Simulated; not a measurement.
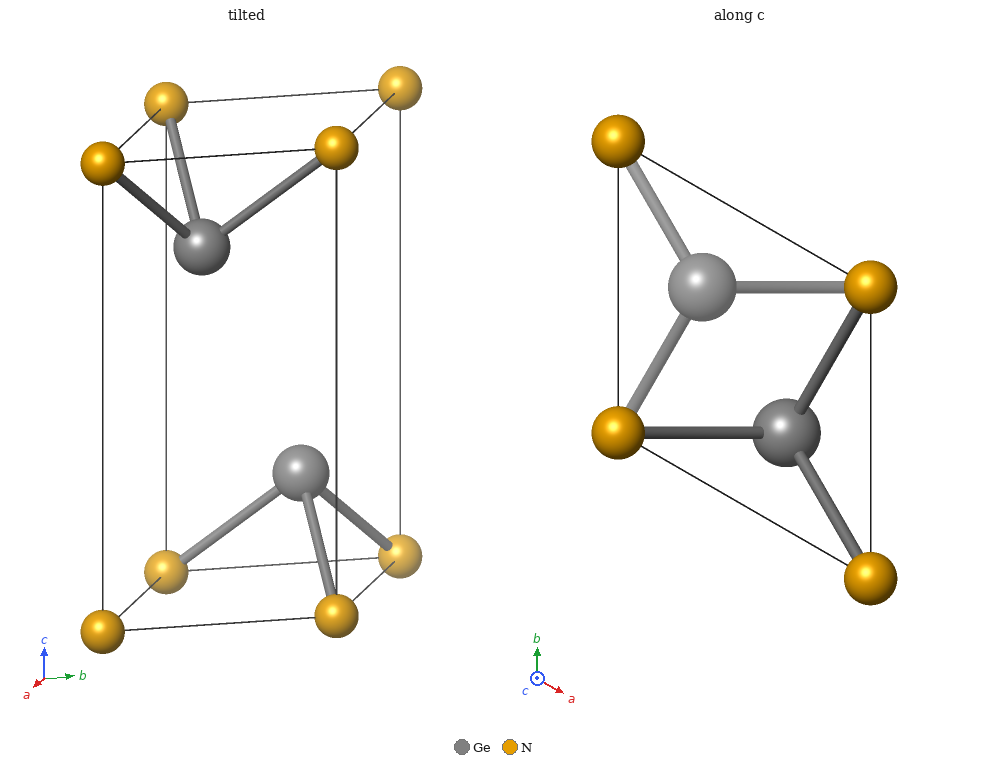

An orthographic ball-and-stick view of the structure, slightly off an axis and along the c axis. The box is the conventional unit cell; atoms on or close to its faces, edges and corners are drawn wherever they repeat. Cell: a = 2.99 Å, b = 2.99 Å, c = 5.98 Å, α = 90.00°, β = 90.00°, γ = 120.00°.

The starting point was a structure type filled with these elements by a generator (whether the compound takes this form wasn't checked). Earlier steps of the study, as a rule a relaxation of our own, may have changed the cell and positions, so they can lie some per cent off the listed ones. It was the input of a calculation with the program.

### Describe the arrangement of the atoms.

The formula is Ge₂N. The structure has P-3m1 (No. 164) symmetry and a primitive hexagonal lattice. It has 3 atoms to the cell (2 Ge, 1 N). The coordination shell of Ge holds three N in a trigonal pyramidal arrangement at about 2.2 Å. Each N has six Ge in a distorted octahedral arrangement at about 2.2 Å. The contacts within bonding distance build Ge2N layers parallel to (001).

The numbers come from DFT PBE, scalar-relativistic, plane waves, PAW, using a cutoff energy of 420 eV, an 18×18×8 k-point grid, Gaussian smearing of 0.1 eV, no spin polarisation.

### What is the electronic character?

No gap: in this calculation bands cross the Fermi level.

### State the Bader charges by element.

Ge +0.73 e; N -1.45 e.

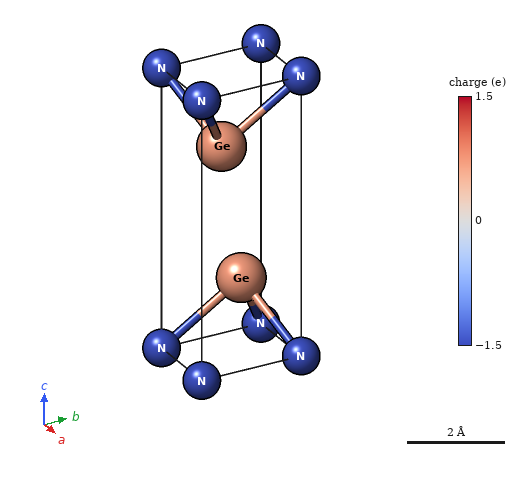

The atoms coloured by those charges. The run's cell of 3 atoms is drawn.

### Does this geometry sit at a stationary point of the energy?

Yes. All forces vanish to within 0.01 eV/Å. The pressure is 0.0 GPa, close to zero.

The PBE single point behind this (3 atoms in its input) needed 2.1 min (wall time) on one thread of Intel Xeon at 2.5 GHz (Skylake/Cascade Lake), with a peak memory of 0.61 GiB. Command: `dft run input.yaml --threads 1 --pin off --max-ram 2560MiB --backend cpu --events-out ev --progress --plain --runs-dir out`. The host was shared, and the program was a development build.
